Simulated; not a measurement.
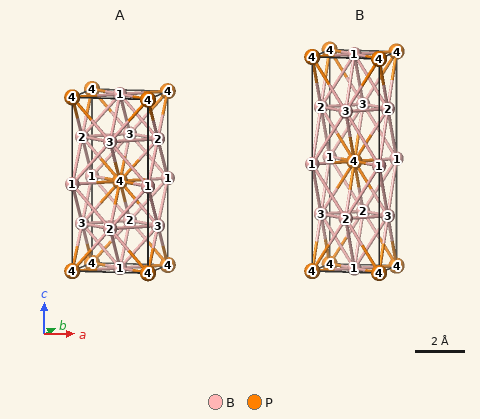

Two geometries of solid B$_{3}$P (built on the TiAl3 (D0_22)_139 type) (coarse preliminary run), drawn at one scale. One is the start of a relaxation, the other its converged end. Style: ball-and-stick. Shown: the conventional cell (2 times the calculation's cell), slightly off an axis. Lengths and directions refer to the drawn axes.

All numbers below come from DFT PBE, scalar-relativistic, plane waves, PAW. Set-up: plane-wave cutoff 420 eV; k-point mesh 8 × 8 × 8; occupations gaussian; smearing width 0.1 eV; no spin polarisation; cell and atoms relaxed; force threshold 0.04 eV/Å; at most 70 steps.

Q: Which geometry has the lower energy?

A: Structure B is the relaxed one. Case: TiAl3 (D0_22) type (I4/mmm, No. 139). No atom moves by more than 0.005 Å relative to the cell. Cell: a = b 3.206 → 2.830 Å (−11.7 %), c 7.162 → 8.827 Å (+23.2 %). Volume −4.0 %. Near-neighbour distances that change, for instance: P4–P4 3.206 → 2.830 Å, B1–P4 2.267 → 2.001 Å, B2–B3 2.267 → 2.001 Å, B2–P4 2.403 → 2.621 Å. The space group stays I4/mmm (No. 139). The energy falls by 1.349 eV per cell of the calculation in 9 accepted moves (12 points after the start). All forces vanish by symmetry, so only the cell relaxes. The pressure goes from −18.74 to 0.00 GPa. The line search rejected the trial step at point 10 of the run, counted from 0. At 2 points the geometry stayed and the basis and grid were re-selected for the new cell (energy shift of 22.2 meV per cell of the calculation at most each time). The run took 13 s on 1 thread of Intel(R) Xeon(R) 6975P-C (Granite Rapids), on a shared host, peak memory 0.41 GiB.
